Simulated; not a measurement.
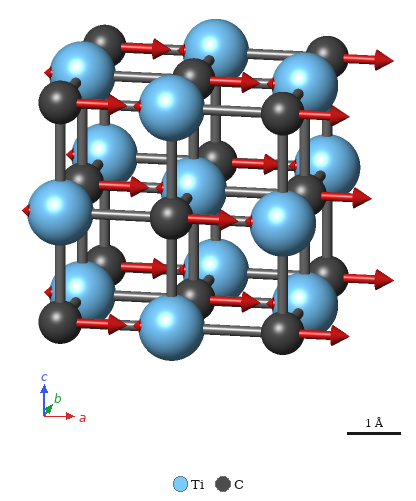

The lowest optical mode of solid TiC (a generated structure), space group Fm-3m (No. 225), at the zone centre. Displacements are drawn as red arrows; their common scale and sign are arbitrary. The picture is a ball-and-stick view of the conventional cell (4 times the calculation's cell), seen slightly off an axis. Lengths and directions refer to the drawn axes.

All numbers below come from an electronic-structure code, DFT PBE, scalar-relativistic, plane waves, PAW. (plane-wave cutoff 420 eV; k-point mesh 24 × 24 × 24; occupations fermi dirac; smearing width 0.15 eV; no spin polarisation)

The frequencies depend somewhat on the k-mesh and the smearing.

### Is this crystal at a minimum with respect to the drawn distortion?

Yes: this softest mode has a real frequency, and so have all others here. That speaks for this wave vector alone: the rest of the zone isn't judged here. This is the T₁u mode (triply degenerate; one member of the set is drawn) at 63.7 meV, the only optical level, infrared-active by symmetry. The C sublattice moves against the Ti sublattice, along a; it stretches short C–Ti bonds (2.17 Å); the kinetic energy is shared as C 80 %, Ti 20 %. In this calculation the crystal has no gap, so free carriers would screen its infrared response.

The PBE phonon run behind this took 71 s of wall time on one thread of Arm Neoverse V2, with a peak memory of 1.1 GiB. The command was `dft run input.yaml --threads 1 --pin off --max-ram 2560MiB --backend cpu --events-out ev --progress --plain --runs-dir out`. The host was shared with other jobs. The program was a development build.
